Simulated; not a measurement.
# Run report: SiO2, molecular dynamics (part 1 of 5)

SiO2 (disordered cell, 18 atoms in the cell), computed with DFT PBE, scalar-relativistic, plane waves, PAW, no spin polarisation.

It belongs to a series of runs on one base structure; here: Langevin dynamics at 1360 K from the last frame before.

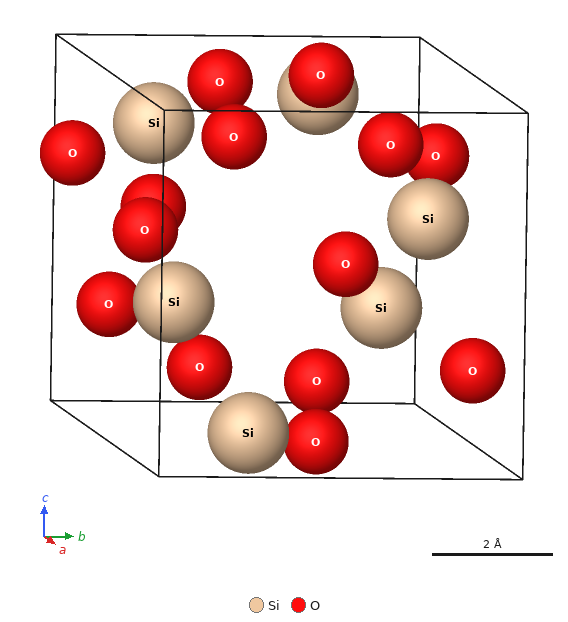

*The structure as given in the input (spheres-only view of the cell of the calculation, seen slightly off an axis). An atom can appear more than once, as a periodic image.*

## Key numbers

| quantity | value |
| --- | --- |
| outcome | finished |
| mean temperature over the second half | 1221 K |
| trajectory | 200 steps, 400 fs |
| ensemble | nvt_langevin |
| temperature in the input | 1360.0 K |
| time step | 2.0 fs |
| electrons treated | 96 |
| potential energy (free energy of the electrons) (last step) | −10637.5848 eV |
| Fermi energy (last step) | 3.830 eV |
| pressure (without the kinetic term) (last step) | −2.18 GPa |
| largest force (length of the vector) (last step) | 3.691 eV/Å |
| hardware | 2 threads of Intel Xeon @ 2.50GHz (Skylake/Cascade Lake), 189 GiB of memory available, shared host |
| wall time | 5.4 min (CPU time 8.9 min) |
| peak memory | 0.36 GiB |

The k-point mesh is coarse (a preliminary or cheap run), so energies and forces are approximate. The program warns: the SCF threshold is loose for the printed forces; the SCF threshold is looser than advised for the printed stress. So short a trajectory is not equilibrated. The logged temperature at the start can lie below the typed one, since it is counted over all degrees of freedom.

## Input
```yaml
crystal:
  lattice:
    - [6.345479, -0.169315, 0.158282]
    - [-0.169315, 6.474183, -0.262224]
    - [0.158282, -0.262224, 6.328008]
  atoms:
    - { symbol: Si, position: [0.4352733616, 0.5909738346, 0.9316492173] }
    - { symbol: Si, position: [0.1553026365, 0.225557116, 0.7917871033] }
    - { symbol: Si, position: [0.2215371571, 0.8386404803, 0.30580174] }
    - { symbol: Si, position: [0.7799705478, 0.3104297556, 0.0760682105] }
    - { symbol: Si, position: [0.8761200382, 0.0709358305, 0.4507306397] }
    - { symbol: Si, position: [0.4553982468, 0.8928449823, 0.5975664274] }
    - { symbol: O, position: [0.2154935295, 0.665747815, 0.1026026729] }
    - { symbol: O, position: [0.7720358264, 0.1758508425, 0.2521985446] }
    - { symbol: O, position: [0.4128273451, 0.6811555172, 0.4635939864] }
    - { symbol: O, position: [0.3412869729, 0.0547498423, 0.3339028854] }
    - { symbol: O, position: [0.9218949336, 0.2166629388, 0.9134397829] }
    - { symbol: O, position: [0.3225184331, 0.3557505265, 0.9405980382] }
    - { symbol: O, position: [0.9592822404, 0.8701658091, 0.2877443442] }
    - { symbol: O, position: [0.6706389823, 0.0522560624, 0.6055734421] }
    - { symbol: O, position: [0.6685715797, 0.5299185297, 0.0309635387] }
    - { symbol: O, position: [0.2457651096, 0.9763940095, 0.7267342959] }
    - { symbol: O, position: [0.5143146274, 0.7695307713, 0.8120400643] }
    - { symbol: O, position: [0.0451721921, 0.2608428198, 0.5412403445] }
  symmetry: { detect: false }
basis:
  ecutwfc: 420
  xc_grid: 1
kpoints:
  mp_grid: { grid: [1, 1, 1], shift: [0.0, 0.0, 0.0] }
hamiltonian:
  xc: pbe
scf:
  occupations: { method: fermi_dirac, width: 0.1172 }
  lower_state_search: "off"
  convergence: { dr2_threshold: 1.0e-05 }
output:
  forces: true
  stress: true
md:
  timestep: 2.0
  n_steps: 200
  ensemble: nvt_langevin
  friction: 0.015
  temperature: 1360.0
  initial_velocities: maxwell_boltzmann
  seed: 72190
```

Launched with:
```bash
dft run input.yaml --threads 2 --pin off --max-ram 5120MiB --backend cpu --events-out ev --progress --plain --runs-dir out
```

## The program's output
```
Warning: scf.convergence.dr2_threshold = 1e-5 eV is looser than this run's default, which is 1e-7 eV or tighter. The error in the forces grows as the threshold's square root, so leave the key out unless less accurate forces are enough
Warning: output.stress: scf.convergence.dr2_threshold = 1e-5 eV is looser than the 1.8e-9 eV advised for a printed stress (1e-10 eV for each atom of the cell: 18). What an SCF threshold leaves in a stress goes as its square root, and in the free energy as the threshold itself, and one threshold admits the most on a small cell: of the crystals measured, under no hybrid functional and no lock of the moments, on runs that ended without the residual-converged pass, on stresses that held no estimate of that error, the worst erred by over 100 MPa in a component at 1e-7 eV an atom and by under 5 at 1e-10. Set scf.convergence.dr2_threshold to 1.8e-9 eV or tighter. The threshold is an SCF's pass mark: one that does not reach it within its budget of iterations ends unconverged, or closes short of it on a stop that the run arms, and scf.convergence.dr2_threshold's page says what that costs each kind of run
Engine: dft, x86_64-unknown-linux-gnu
Pseudopotentials: kind: paw
Pseudopotential: Si, paw, valence charge 4, recommended cutoff 420 eV (normal), Si.paw
Pseudopotential: O, paw, valence charge 6, recommended cutoff 420 eV (normal), O.paw
Functional definition: PBE
  parameter kappa = 0.804
  parameter beta = 0.06672455060314922
  exchange = pbe_x(kappa = kappa, mu = beta*pi^2/3)
  correlation = pbe_c(beta = beta)
Crystal: 18 atoms, lattice volume = 259.200 Å³
Basis set: ecut = 420 eV, 5085 PW (Γ)
Bands: 66, of which v1, the nominal top of the filled ones, is band 48 counted from 1 (47 counted from 0)
Symmetry: 1 space group operations
k-points: 1
Non-local potential: Si, projectors of the file, l = 0: 2, l = 1: 2, l = 2: 2
Non-local potential: O, projectors of the file, l = 0: 2, l = 1: 2, l = 2: 1
PAW form: soft (Blöchl's): semilocal exchange-correlation on the pseudo side does not see the compensation charge
PAW one-centre angular grid: Si, 110 points (default); XC on 64 Gauss nodes
PAW one-centre angular grid: O, 110 points (default); XC on 64 Gauss nodes
Initial density: superposition of atomic densities (neutral atoms: chi_scale 0, normalization atom), corrected by the library's trained network
Initial wavefunctions: pseudopotential atomic-orbital guess
Functional: x = pbe(κ = 0.804, μ = 0.2195149727645171), c = pbe(β = 0.06672455060314922)
SCF iter   1: F=—  HF=-10632.258377 eV  |F-HF|=—  |Δ(HF+E_count)|=         —  Δρ=4.40e-3  dr2=4.32e-2  ethr=1.77e-3  ⟨swp⟩=6.0  Hψ=330  notcnv=0  defer=7
preconditioner: auto → Resta (q_TF=auto, 2.312 Å⁻¹)  ε∞=3.2  [insulator: Δε(μ)=2.554 eV  Ē_g=15.108 eV  σ=0.117 eV  W_gap=1.00  n_scr=62 (ndim 8)  ℏωp=22.6 eV  f_vac=0.207  D(μ)=0.00/eV (n_scr^D=0)  ε∞_Penn≈3.2]
SCF iter   2: F=—  HF=-10632.255028 eV  |F-HF|=—  |Δ(HF+E_count)|=   3.35e-3  Δρ=2.22e-3  dr2=9.59e-3  ethr=4.50e-5  ⟨swp⟩=2.0  Hψ=101  notcnv=0  defer=7
SCF iter   3: F=—  HF=-10632.255799 eV  |F-HF|=—  |Δ(HF+E_count)|=   7.71e-4  Δρ=8.84e-4  dr2=2.57e-3  ethr=9.99e-6  ⟨swp⟩=3.0  Hψ=86  notcnv=0  defer=7
SCF iter   4: F=—  HF=-10632.256012 eV  |F-HF|=—  |Δ(HF+E_count)|=   2.12e-4  Δρ=2.74e-4  dr2=2.23e-4  ethr=2.68e-6  ⟨swp⟩=2.0  Hψ=86  notcnv=0  defer=7
SCF iter   5: F=—  HF=-10632.256077 eV  |F-HF|=—  |Δ(HF+E_count)|=   6.59e-5  Δρ=1.54e-4  dr2=5.31e-5  ethr=2.33e-7  ⟨swp⟩=2.0  Hψ=100  notcnv=0  defer=7
SCF iter   6: F=-10632.256088 eV  HF=-10632.256087 eV  |F-HF|=1.17e-6  |Δ(HF+E_count)|=   9.37e-6  Δρ=4.02e-5  dr2=3.67e-6  ethr=1.04e-8  ⟨swp⟩=3.0  Hψ=262  notcnv=0
SCF 1 converged in 6 iterations: F = -10632.256088 eV  dr2 = 3.67e-6
  greatest PAW one-centre occupation: 0.874 electrons in one spin orbital (limit 2), on the O atom at site 10 (counted from 0), in its partial waves of l = 0
md step     0: t =     0.00 fs  T =  1284.4 K  F+E_penalty+E_count = -10632.25608800 eV  E_kin = 2.988491 eV  P_inst = 7.5932 GPa  (6 SCF iters)
Initial density: handed on by an earlier stage of this run
Initial wavefunctions: those handed on with the density
iter 1 solved again at ethr=8.45e-5 eV; its pass at ethr=3.10e-3 eV (dr2=8.11e-2 eV) is discarded
SCF iter   1: F=—  HF=-10631.886210 eV  |F-HF|=—  |Δ(HF+E_count)|=         —  Δρ=6.15e-3  dr2=8.12e-2  ethr=8.45e-5  ⟨swp⟩=8.0  Hψ=406  notcnv=0
preconditioner: auto → Resta (q_TF=auto, 2.312 Å⁻¹)  ε∞=3.2  [insulator: Δε(μ)=2.670 eV  Ē_g=15.085 eV  σ=0.117 eV  W_gap=1.00  n_scr=62 (ndim 8)  ℏωp=22.6 eV  f_vac=0.214  D(μ)=0.00/eV (n_scr^D=0)  ε∞_Penn≈3.2]
SCF iter   2: F=—  HF=-10631.862370 eV  |F-HF|=—  |Δ(HF+E_count)|=   2.38e-2  Δρ=2.69e-3  dr2=1.63e-2  ethr=8.45e-5  ⟨swp⟩=3.0  Hψ=111  notcnv=0
SCF iter   3: F=—  HF=-10631.857990 eV  |F-HF|=—  |Δ(HF+E_count)|=   4.38e-3  Δρ=1.26e-3  dr2=3.20e-3  ethr=1.70e-5  ⟨swp⟩=2.0  Hψ=101  notcnv=0
SCF iter   4: F=—  HF=-10631.857300 eV  |F-HF|=—  |Δ(HF+E_count)|=   6.90e-4  Δρ=3.03e-4  dr2=2.80e-4  ethr=3.33e-6  ⟨swp⟩=2.0  Hψ=104  notcnv=0
SCF iter   5: F=—  HF=-10631.857318 eV  |F-HF|=—  |Δ(HF+E_count)|=   1.77e-5  Δρ=2.04e-4  dr2=8.90e-5  ethr=2.92e-7  ⟨swp⟩=2.0  Hψ=97  notcnv=0
SCF iter   6: F=-10631.857307 eV  HF=-10631.857305 eV  |F-HF|=1.98e-6  |Δ(HF+E_count)|=   1.30e-5  Δρ=4.97e-5  dr2=5.82e-6  ethr=1.04e-8  ⟨swp⟩=3.0  Hψ=263  notcnv=0
SCF 2 converged in 6 iterations: F = -10631.857307 eV  dr2 = 5.82e-6
[... from here on the iterations of each SCF are left out, up to the last one ...]
md step     1: t =     2.00 fs  T =  1196.0 K  F+E_penalty+E_count = -10631.85730678 eV  E_kin = 2.782713 eV  P_inst = 7.6879 GPa  (6 SCF iters)
[... from here on the SCF iterations and repeated set-up lines of each step are left out, up to the last step ...]
SCF 3 converged in 6 iterations: F = -10631.908482 eV  dr2 = 6.84e-6
md step     2: t =     4.00 fs  T =  1336.4 K  F+E_penalty+E_count = -10631.90848231 eV  E_kin = 3.109348 eV  P_inst = 7.3561 GPa  (6 SCF iters)
SCF 4 converged in 6 iterations: F = -10632.253475 eV  dr2 = 9.86e-6
md step     3: t =     6.00 fs  T =  1705.2 K  F+E_penalty+E_count = -10632.25347460 eV  E_kin = 3.967396 eV  P_inst = 6.8057 GPa  (6 SCF iters)
SCF 5 converged in 7 iterations: F = -10632.498368 eV  dr2 = 7.02e-6
md step     4: t =     8.00 fs  T =  1972.6 K  F+E_penalty+E_count = -10632.49836755 eV  E_kin = 4.589562 eV  P_inst = 6.3402 GPa  (7 SCF iters)
SCF 6 converged in 4 iterations: F = -10632.407945 eV  dr2 = 8.29e-6
md step     5: t =    10.00 fs  T =  1648.6 K  F+E_penalty+E_count = -10632.40794472 eV  E_kin = 3.835727 eV  P_inst = 5.9301 GPa  (4 SCF iters)
SCF 7 converged in 5 iterations: F = -10632.205470 eV  dr2 = 7.52e-6
md step     6: t =    12.00 fs  T =  1386.9 K  F+E_penalty+E_count = -10632.20546952 eV  E_kin = 3.226922 eV  P_inst = 6.1293 GPa  (5 SCF iters)
SCF 8 converged in 5 iterations: F = -10632.256660 eV  dr2 = 5.63e-6
md step     7: t =    14.00 fs  T =  1484.5 K  F+E_penalty+E_count = -10632.25665965 eV  E_kin = 3.453974 eV  P_inst = 6.7358 GPa  (5 SCF iters)
SCF 9 converged in 5 iterations: F = -10632.795317 eV  dr2 = 4.17e-6
md step     8: t =    16.00 fs  T =  1640.7 K  F+E_penalty+E_count = -10632.79531657 eV  E_kin = 3.817483 eV  P_inst = 7.0307 GPa  (5 SCF iters)
SCF 10 converged in 4 iterations: F = -10633.610254 eV  dr2 = 8.79e-6
md step     9: t =    18.00 fs  T =  1879.2 K  F+E_penalty+E_count = -10633.61025369 eV  E_kin = 4.372260 eV  P_inst = 7.2421 GPa  (4 SCF iters)
SCF 11 converged in 7 iterations: F = -10634.274559 eV  dr2 = 4.91e-6
md step    10: t =    20.00 fs  T =  2218.4 K  F+E_penalty+E_count = -10634.27455928 eV  E_kin = 5.161489 eV  P_inst = 7.8997 GPa  (7 SCF iters)
SCF 12 converged in 5 iterations: F = -10634.597286 eV  dr2 = 5.61e-6
md step    11: t =    22.00 fs  T =  2228.0 K  F+E_penalty+E_count = -10634.59728601 eV  E_kin = 5.183884 eV  P_inst = 8.6368 GPa  (5 SCF iters)
SCF 13 converged in 5 iterations: F = -10634.629678 eV  dr2 = 2.79e-6
md step    12: t =    24.00 fs  T =  2139.2 K  F+E_penalty+E_count = -10634.62967784 eV  E_kin = 4.977132 eV  P_inst = 9.5578 GPa  (5 SCF iters)
SCF 14 converged in 5 iterations: F = -10634.429618 eV  dr2 = 2.00e-6
md step    13: t =    26.00 fs  T =  1932.4 K  F+E_penalty+E_count = -10634.42961782 eV  E_kin = 4.496118 eV  P_inst = 10.6224 GPa  (5 SCF iters)
SCF 15 converged in 5 iterations: F = -10634.168518 eV  dr2 = 3.84e-6
md step    14: t =    28.00 fs  T =  1733.8 K  F+E_penalty+E_count = -10634.16851815 eV  E_kin = 4.034073 eV  P_inst = 11.5548 GPa  (5 SCF iters)
SCF 16 converged in 5 iterations: F = -10634.079742 eV  dr2 = 3.17e-6
md step    15: t =    30.00 fs  T =  1607.4 K  F+E_penalty+E_count = -10634.07974200 eV  E_kin = 3.739866 eV  P_inst = 11.9340 GPa  (5 SCF iters)
SCF 17 converged in 5 iterations: F = -10634.202235 eV  dr2 = 3.04e-6
md step    16: t =    32.00 fs  T =  1744.5 K  F+E_penalty+E_count = -10634.20223466 eV  E_kin = 4.058894 eV  P_inst = 11.7068 GPa  (5 SCF iters)
SCF 18 converged in 5 iterations: F = -10634.398332 eV  dr2 = 2.45e-6
md step    17: t =    34.00 fs  T =  1797.1 K  F+E_penalty+E_count = -10634.39833221 eV  E_kin = 4.181386 eV  P_inst = 10.7878 GPa  (5 SCF iters)
SCF 19 converged in 5 iterations: F = -10634.546403 eV  dr2 = 3.00e-6
md step    18: t =    36.00 fs  T =  1896.2 K  F+E_penalty+E_count = -10634.54640335 eV  E_kin = 4.411792 eV  P_inst = 9.7545 GPa  (5 SCF iters)
SCF 20 converged in 5 iterations: F = -10634.571827 eV  dr2 = 3.35e-6
md step    19: t =    38.00 fs  T =  1840.4 K  F+E_penalty+E_count = -10634.57182697 eV  E_kin = 4.281997 eV  P_inst = 8.6607 GPa  (5 SCF iters)
SCF 21 converged in 6 iterations: F = -10634.490344 eV  dr2 = 6.15e-6
md step    20: t =    40.00 fs  T =  1736.5 K  F+E_penalty+E_count = -10634.49034367 eV  E_kin = 4.040186 eV  P_inst = 7.6511 GPa  (6 SCF iters)
SCF 22 converged in 5 iterations: F = -10634.255808 eV  dr2 = 4.51e-6
md step    21: t =    42.00 fs  T =  1584.0 K  F+E_penalty+E_count = -10634.25580795 eV  E_kin = 3.685508 eV  P_inst = 6.7136 GPa  (5 SCF iters)
SCF 23 converged in 5 iterations: F = -10633.971902 eV  dr2 = 3.75e-6
md step    22: t =    44.00 fs  T =  1270.6 K  F+E_penalty+E_count = -10633.97190157 eV  E_kin = 2.956365 eV  P_inst = 5.6704 GPa  (5 SCF iters)
SCF 24 converged in 5 iterations: F = -10633.806149 eV  dr2 = 3.54e-6
md step    23: t =    46.00 fs  T =  1358.8 K  F+E_penalty+E_count = -10633.80614855 eV  E_kin = 3.161392 eV  P_inst = 4.9295 GPa  (5 SCF iters)
SCF 25 converged in 5 iterations: F = -10633.885513 eV  dr2 = 4.36e-6
md step    24: t =    48.00 fs  T =  1441.3 K  F+E_penalty+E_count = -10633.88551317 eV  E_kin = 3.353368 eV  P_inst = 3.7778 GPa  (5 SCF iters)
SCF 26 converged in 5 iterations: F = -10634.154534 eV  dr2 = 4.71e-6
md step    25: t =    50.00 fs  T =  1492.7 K  F+E_penalty+E_count = -10634.15453361 eV  E_kin = 3.473127 eV  P_inst = 2.3550 GPa  (5 SCF iters)
SCF 27 converged in 4 iterations: F = -10634.360424 eV  dr2 = 9.69e-6
md step    26: t =    52.00 fs  T =  1411.0 K  F+E_penalty+E_count = -10634.36042386 eV  E_kin = 3.282837 eV  P_inst = 1.2921 GPa  (4 SCF iters)
SCF 28 converged in 5 iterations: F = -10634.447141 eV  dr2 = 3.80e-6
md step    27: t =    54.00 fs  T =  1439.2 K  F+E_penalty+E_count = -10634.44714134 eV  E_kin = 3.348442 eV  P_inst = 1.0151 GPa  (5 SCF iters)
SCF 29 converged in 4 iterations: F = -10634.438404 eV  dr2 = 8.73e-6
md step    28: t =    56.00 fs  T =  1551.4 K  F+E_penalty+E_count = -10634.43840384 eV  E_kin = 3.609575 eV  P_inst = 1.5090 GPa  (4 SCF iters)
SCF 30 converged in 5 iterations: F = -10634.414030 eV  dr2 = 5.04e-6
md step    29: t =    58.00 fs  T =  1538.7 K  F+E_penalty+E_count = -10634.41402969 eV  E_kin = 3.580059 eV  P_inst = 2.3314 GPa  (5 SCF iters)
SCF 31 converged in 6 iterations: F = -10634.444132 eV  dr2 = 6.54e-6
md step    30: t =    60.00 fs  T =  1584.0 K  F+E_penalty+E_count = -10634.44413183 eV  E_kin = 3.685475 eV  P_inst = 3.1875 GPa  (6 SCF iters)
SCF 32 converged in 5 iterations: F = -10634.487560 eV  dr2 = 4.63e-6
md step    31: t =    62.00 fs  T =  1751.4 K  F+E_penalty+E_count = -10634.48756008 eV  E_kin = 4.075010 eV  P_inst = 4.1617 GPa  (5 SCF iters)
SCF 33 converged in 5 iterations: F = -10634.458515 eV  dr2 = 4.28e-6
md step    32: t =    64.00 fs  T =  1755.2 K  F+E_penalty+E_count = -10634.45851506 eV  E_kin = 4.083747 eV  P_inst = 5.1916 GPa  (5 SCF iters)
SCF 34 converged in 5 iterations: F = -10634.358370 eV  dr2 = 3.09e-6
md step    33: t =    66.00 fs  T =  1780.8 K  F+E_penalty+E_count = -10634.35837033 eV  E_kin = 4.143412 eV  P_inst = 6.4965 GPa  (5 SCF iters)
SCF 35 converged in 5 iterations: F = -10634.350405 eV  dr2 = 3.36e-6
md step    34: t =    68.00 fs  T =  1830.4 K  F+E_penalty+E_count = -10634.35040453 eV  E_kin = 4.258786 eV  P_inst = 7.7864 GPa  (5 SCF iters)
SCF 36 converged in 5 iterations: F = -10634.491455 eV  dr2 = 2.87e-6
md step    35: t =    70.00 fs  T =  1908.7 K  F+E_penalty+E_count = -10634.49145504 eV  E_kin = 4.440972 eV  P_inst = 8.8263 GPa  (5 SCF iters)
SCF 37 converged in 5 iterations: F = -10634.589577 eV  dr2 = 2.85e-6
md step    36: t =    72.00 fs  T =  1879.7 K  F+E_penalty+E_count = -10634.58957712 eV  E_kin = 4.373486 eV  P_inst = 9.7018 GPa  (5 SCF iters)
SCF 38 converged in 5 iterations: F = -10634.563832 eV  dr2 = 4.53e-6
md step    37: t =    74.00 fs  T =  1573.3 K  F+E_penalty+E_count = -10634.56383172 eV  E_kin = 3.660455 eV  P_inst = 10.3233 GPa  (5 SCF iters)
SCF 39 converged in 5 iterations: F = -10634.540286 eV  dr2 = 3.15e-6
md step    38: t =    76.00 fs  T =  1518.4 K  F+E_penalty+E_count = -10634.54028582 eV  E_kin = 3.532919 eV  P_inst = 11.0916 GPa  (5 SCF iters)
SCF 40 converged in 5 iterations: F = -10634.660712 eV  dr2 = 6.31e-6
md step    39: t =    78.00 fs  T =  1428.4 K  F+E_penalty+E_count = -10634.66071184 eV  E_kin = 3.323402 eV  P_inst = 11.4687 GPa  (5 SCF iters)
SCF 41 converged in 7 iterations: F = -10634.960762 eV  dr2 = 3.41e-6
md step    40: t =    80.00 fs  T =  1537.7 K  F+E_penalty+E_count = -10634.96076200 eV  E_kin = 3.577673 eV  P_inst = 11.4869 GPa  (7 SCF iters)
SCF 42 converged in 5 iterations: F = -10635.289051 eV  dr2 = 2.48e-6
md step    41: t =    82.00 fs  T =  1685.4 K  F+E_penalty+E_count = -10635.28905103 eV  E_kin = 3.921392 eV  P_inst = 11.3776 GPa  (5 SCF iters)
SCF 43 converged in 5 iterations: F = -10635.432278 eV  dr2 = 2.99e-6
md step    42: t =    84.00 fs  T =  1771.0 K  F+E_penalty+E_count = -10635.43227812 eV  E_kin = 4.120462 eV  P_inst = 11.3955 GPa  (5 SCF iters)
SCF 44 converged in 6 iterations: F = -10635.236285 eV  dr2 = 9.90e-7
md step    43: t =    86.00 fs  T =  1690.4 K  F+E_penalty+E_count = -10635.23628548 eV  E_kin = 3.932927 eV  P_inst = 11.6603 GPa  (6 SCF iters)
SCF 45 converged in 4 iterations: F = -10634.769088 eV  dr2 = 8.14e-6
md step    44: t =    88.00 fs  T =  1492.1 K  F+E_penalty+E_count = -10634.76908836 eV  E_kin = 3.471744 eV  P_inst = 12.1242 GPa  (4 SCF iters)
SCF 46 converged in 6 iterations: F = -10634.442933 eV  dr2 = 1.08e-6
md step    45: t =    90.00 fs  T =  1357.7 K  F+E_penalty+E_count = -10634.44293260 eV  E_kin = 3.158943 eV  P_inst = 12.3824 GPa  (6 SCF iters)
SCF 47 converged in 5 iterations: F = -10634.683557 eV  dr2 = 2.92e-6
```
